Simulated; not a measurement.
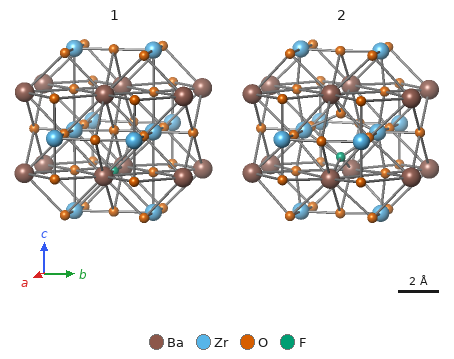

Two geometries of a defect cell of composition Ba8Zr8O24F (cell charge −1), drawn at one scale. One is the start of a relaxation, the other its converged end. The picture is a ball-and-stick view of the atoms within 5.8 Å of the atom that moves most (axes of the cell of the calculation (origin shifted)), seen slightly off an axis.

Theory: DFT, PBEsol, PAW, plane waves. Settings: plane-wave cutoff 420 eV; k-point mesh 1 × 1 × 1; mesh shifted by (0.25, 0.25, 0.25); no spin polarisation; atoms relaxed in a fixed cell; force threshold 0.03 eV/Å; at most 80 steps.

Question: Which of the two is the end point?

Answer: Structure 2 is the relaxed one. The largest move is that of an O atom, 0.87 Å along +c. Largest moves by element: O 0.87 Å, F 0.72 Å, Ba 0.27 Å, Zr 0.15 Å. The lattice vectors keep their values. Near-neighbour distances that change, for instance: Ba–O 2.957 → 3.869 Å, Ba–O 3.006 → 3.881 Å, F–Zr 2.944 → 3.545 Å, F–Zr 2.935 → 2.354 Å. Near contacts open, among them: Ba–O (2.96 → 3.87 Å). Among the angles between lasting bonds that change: Zr–O–Zr 177.8° → 129.5°, Ba–F–Ba 178.6° → 137.5°, O–Zr–O 90.4° → 126.1°. The energy falls by 3.958 eV per cell of the calculation in 9 geometry steps. Largest force component: 3.5 eV/Å at the start, 0.027 eV/Å at the end.

Limits of the set-up: the periodic images lie only 8.4 Å apart, so the values are limited by the cell's size; the cell is charged, on a uniform background, and energies carry no finite-size correction.

The PBEsol relaxation behind this (41 atoms in its input) took 42 s (wall time) on 7 threads of Arm Neoverse V2. Launch command: `dft run in.yaml --threads 7 --pin off --max-ram 13300MiB --runs-dir r --events-out ev --progress --plain`. The host was shared, and the program was a development build.
